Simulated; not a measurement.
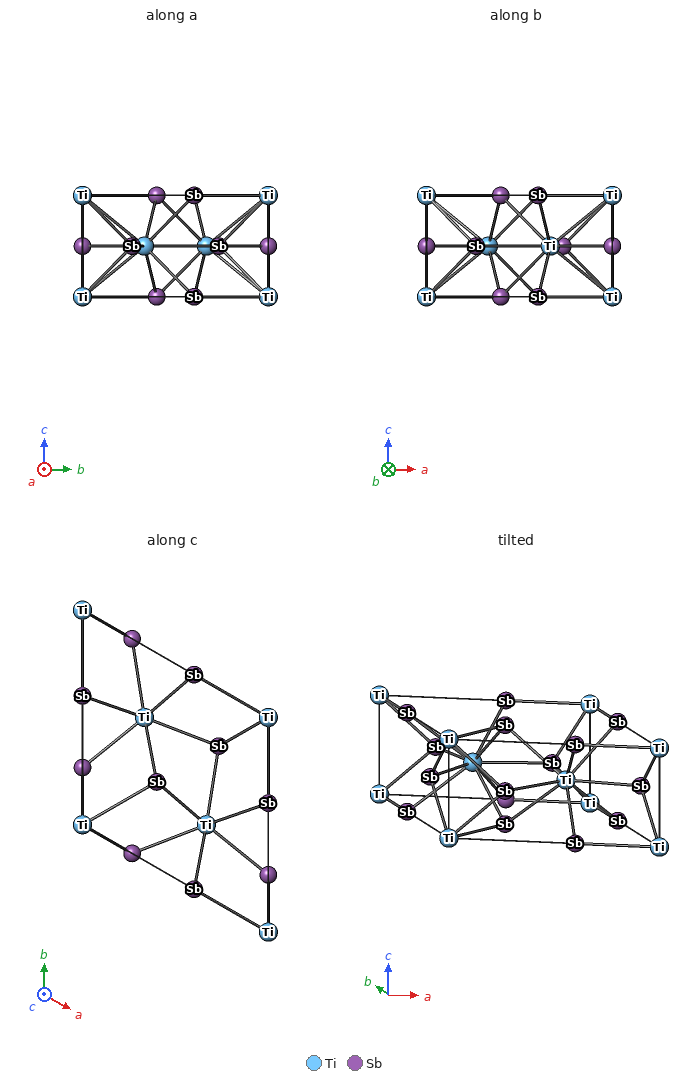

The figure gives a ball-and-stick picture of the atoms, viewed along the a axis, along the b axis, along the c axis and slightly off an axis. One conventional unit cell is framed, with atoms on its boundary repeated.

Lattice parameters: a = 7.8865 Å, b = 7.8865 Å, c = 3.7245 Å, α = 90.000°, β = 90.000°, γ = 120.000°.

**From the views, write a CIF with its space group and independent sites, with free fractional coordinates to two decimals.**

```cif
data_structure
_symmetry_space_group_name_H-M 'P -6 2 m'
_symmetry_Int_Tables_number 189
_cell_length_a 7.8865
_cell_length_b 7.8865
_cell_length_c 3.7245
_cell_angle_alpha 90.000
_cell_angle_beta 90.000
_cell_angle_gamma 120.000
_cell_volume 200.62
loop_
_atom_site_label
_atom_site_type_symbol
_atom_site_symmetry_multiplicity
_atom_site_Wyckoff_symbol
_atom_site_fract_x
_atom_site_fract_y
_atom_site_fract_z
_atom_site_occupancy
Ti1 Ti 2 d 0.3333 0.6667 0.50 1
Ti2 Ti 1 a 0.00 0.00 0.00 1
Sb1 Sb 3 g 0.27 0.00 0.50 1
Sb2 Sb 3 f 0.60 0.00 0.00 1
```

The starting point was a structure type filled with these elements by a generator (whether the compound takes this form wasn't checked). A relaxation with DFT PBE, scalar-relativistic, plane waves, PAW gave the geometry drawn.

Run time: the PBE cell relaxation behind this (9 atoms in its input) took 6.2 min (wall time) on one thread of Intel Xeon Platinum 8259CL (Skylake/Cascade Lake), with a peak memory of 0.81 GiB. The command was `dft run input.yaml --threads 1 --pin off --max-ram 2560MiB --backend cpu --events-out ev --progress --plain --runs-dir out`. The host was shared with other jobs. The program was a development build.
